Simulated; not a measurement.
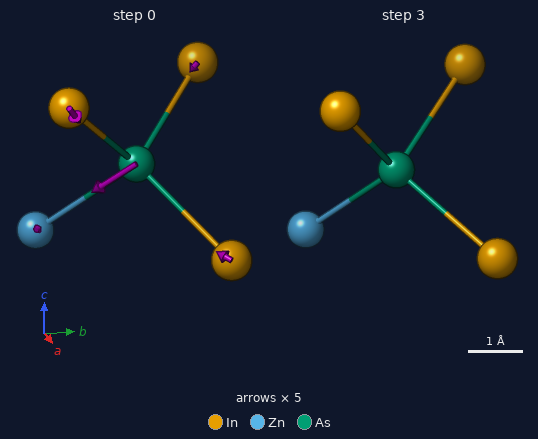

The structure of a defect cell of composition In₃₁ZnAs₃₂ before (left) and after (right) a relaxation, at one scale. The purple arrows give the displacements, 5 times their true length.

Style: ball-and-stick. Shown: the atoms within 4.2 Å of the atom that moves most (axes of the cell of the calculation (origin shifted)), slightly off an axis.

The calculation used DFT, PBEsol, PAW, plane waves. Set-up: plane-wave cutoff 420 eV; k-point mesh 1 × 1 × 1; mesh shifted by (0.25, 0.25, 0.25); collinear spin; atoms relaxed in a fixed cell; force threshold 0.03 eV/Å; at most 80 steps.

> Summarise the run.

Over 3 geometry steps the energy falls by 0.669 eV per cell of the calculation. Largest force component: 1.1 eV/Å at the start, 0.017 eV/Å at the end. The atom that moves furthest is an As atom (0.22 Å along [−2 −3 −3]). Largest moves by element: As 0.22 Å, In 0.11 Å, Zn 0.03 Å. The lattice vectors keep their values. Among the contacts that change: As–Zn 2.687 → 2.461 Å, As–In 2.561 → 2.637 Å, As–In 2.694 → 2.635 Å, As–In 2.631 → 2.637 Å. Bond angles that change, for instance: In–As–Zn 107.1° → 112.9°, In–As–In 110.9° → 105.7°, In–As–Zn 108.8° → 113.0°.

Timing: the PBEsol relaxation behind this (64 atoms in its input) took 16 s on one NVIDIA GB300 GPU, with 8 threads of Arm Neoverse V2. The command was `dft run in.yaml --threads 8 --pin off --max-ram 118750MiB --runs-dir r --events-out ev --progress --plain --backend cuda --devices 0,`. The host was shared, and the program was a development build.
